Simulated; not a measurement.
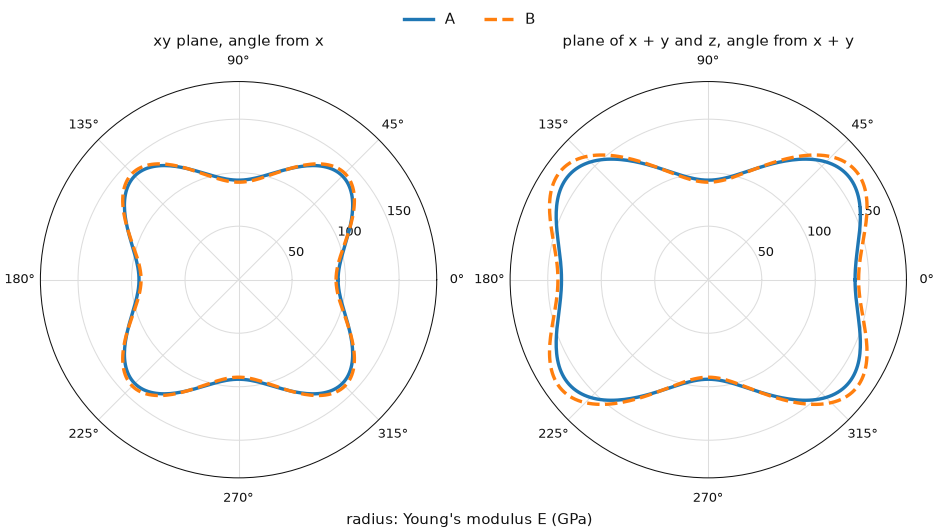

The figure compares two calculations of the directional Young's modulus. The first is for AlP, space group F-43m (No. 216) (cell built by us, not taken from a database).

Structure:
```yaml
crystal:
  lattice:
    - [0.00000, 2.68230, 2.68230]
    - [2.68230, 0.00000, 2.68230]
    - [2.68230, 2.68230, 0.00000]
  atoms:
    - { symbol: Al, position: [0.00000, 0.00000, 0.00000] }
    - { symbol: P, position: [0.25000, 0.25000, 0.25000] }
```

Calculation: elastic stress-strain coefficients at zero temperature from small strains of the given cell, Voigt order xx yy zz yz xz xy, Cartesian axes of the cell vectors; plane waves with PAW datasets, Γ-centred k mesh. Level: r2SCAN with D3(BJ), no spin polarisation.

- wave cutoff: 500 eV
- k mesh: 10×10×10
- occupations: fixed
- ions: relaxed
- strain amplitude: 0.002

In the second, the cell is expanded by 5.3 % in volume, to 20.31 Å³/atom. The second calculation uses k mesh 8×8×8.

Which of A and B is the second calculation, and what did the change do?

Answer. A. The bulk modulus falls from 113.3 to 92.7 GPa (−18 %), the shear modulus hardly changes (51.4 and 51.8 GPa), the least Young's modulus over all directions rises from 91.1 to 93.0 GPa (+2.1 %) and the largest falls from 171.5 to 162.9 GPa (−5.0 %). The shift of the bulk modulus amounts to a pressure derivative K′ = −d ln K/d ln V of 3.92.

For both, limits of the calculation: dispersion damping borrowed.

Run times: of two timed runs behind this (r2SCAN+D3(BJ) elastic-constant; inputs of 2 atoms), the shorter took 2.4 min of wall time and the longer 3.8 min, on one thread of Arm Neoverse N1. Launch command: `dft run input.yaml --threads 1 --pin off --max-ram 2560MiB --backend cpu --events-out ev --progress --plain --runs-dir out`. The hosts were shared, so the times are rough. The program was a development build.
